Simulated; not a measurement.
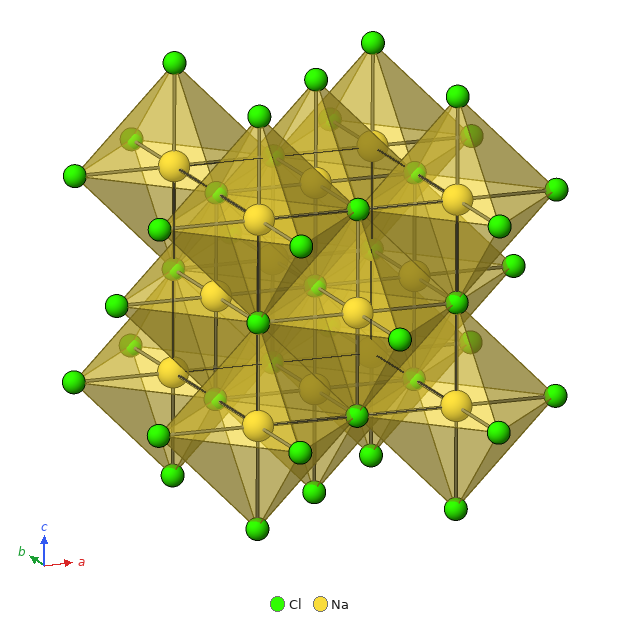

The crystal in a polyhedral representation, seen slightly off an axis. The drawn cell (a repeat of the simulation cell) is drawn as a box. A few atoms beyond the faces are included.

NaCl, a = 5.629 Å, b = 5.629 Å, c = 5.629 Å, α = 90.65°, β = 90.65°, γ = 90.65°. Strictly the space group is R-3m (No. 166, within 0.01 Å). It is a distorted form of a face-centred cubic structure, space group Fm-3m (No. 225) within 0.25 Å: rock salt (NaCl type). The model was built from a structure type filled with these elements by a generator (whether the compound takes this form wasn't checked). The cell was then strained or its atoms displaced on purpose. A calculation with the program used it as input.

This one geometry was computed with an electronic-structure code (DFT, plane waves, PAW) at three levels of theory: PBE, r2SCAN and HSE06. It was relaxed with r2SCAN and then strained.

**How does the band gap change with the level of theory?**

PBE: a gap of 5.09 eV, direct; r2SCAN: a gap of 5.88 eV, direct; HSE06: a gap of 6.46 eV, direct.

**Collect the results in a table.**

| level | cutoff (eV) | k-mesh of the run's cell | gap (eV) | pressure (GPa) |
| --- | --- | --- | --- | --- |
| PBE | 420 | 8×8×8 | 5.09 | 0.9 |
| r2SCAN | 500 | 8×8×8 | 5.88 | -0.3 |
| HSE06 | 420 | 6×6×6 | 6.46 | 0.3 |

Gaps are taken on the k-mesh, the band path or extra points of each run.

Wall-clock times with 2 atoms in the input: PBE single point, 0.97 s on 2 threads; r2SCAN single point, 1.9 s on 2 threads; HSE06 single point, 76 s on one NVIDIA H100 GPU, with 2 threads. They ran on 2 threads of AMD EPYC 7R13 (Zen 3), plus one NVIDIA H100 GPU for one of the runs. Each time covers all that its run computed. The hosts were shared, and the program was a development build.
